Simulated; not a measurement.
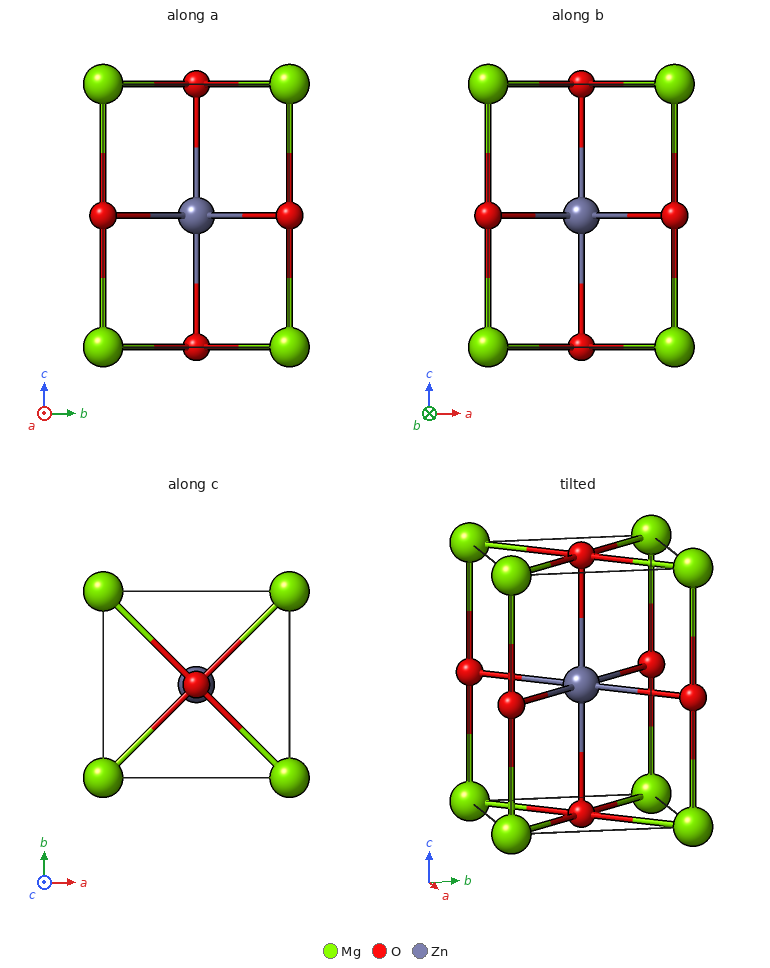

We look at a ball-and-stick model of the crystal along the a axis, along the b axis, along the c axis and slightly off an axis. The lines enclose the conventional unit cell; boundary atoms appear with their images.

Lattice parameters: a = 2.9993 Å, b = 2.9993 Å, c = 4.2340 Å, α = 90.000°, β = 90.000°, γ = 90.000°.

Record the structure as a CIF in P1 with every atom of the cell.

```cif
data_structure
_symmetry_space_group_name_H-M 'P 1'
_symmetry_Int_Tables_number 1
_cell_length_a 2.9993
_cell_length_b 2.9993
_cell_length_c 4.2340
_cell_angle_alpha 90.000
_cell_angle_beta 90.000
_cell_angle_gamma 90.000
_cell_volume 38.09
loop_
_atom_site_label
_atom_site_type_symbol
_atom_site_fract_x
_atom_site_fract_y
_atom_site_fract_z
_atom_site_occupancy
Mg1 Mg 0.0000 0.0000 0.0000 1
O1 O 0.0000 0.0000 0.5000 1
Zn1 Zn 0.5000 0.5000 0.5000 1
O2 O 0.5000 0.5000 0.0000 1
```

Starting structure: a structure type filled with these elements by a generator (whether the compound takes this form wasn't checked). Earlier steps of the study may have refined or changed the cell and positions. A calculation with the program used it as input.

Run time: the HSE06 single point behind this (4 atoms in its input) took 52 s on 2 threads of Arm Neoverse V1. Launch command: `dft run input.yaml --threads 2 --pin off --max-ram 2211MiB --backend cpu --events-out ev --progress --plain --runs-dir out`. The host was shared, and the program was a development build.
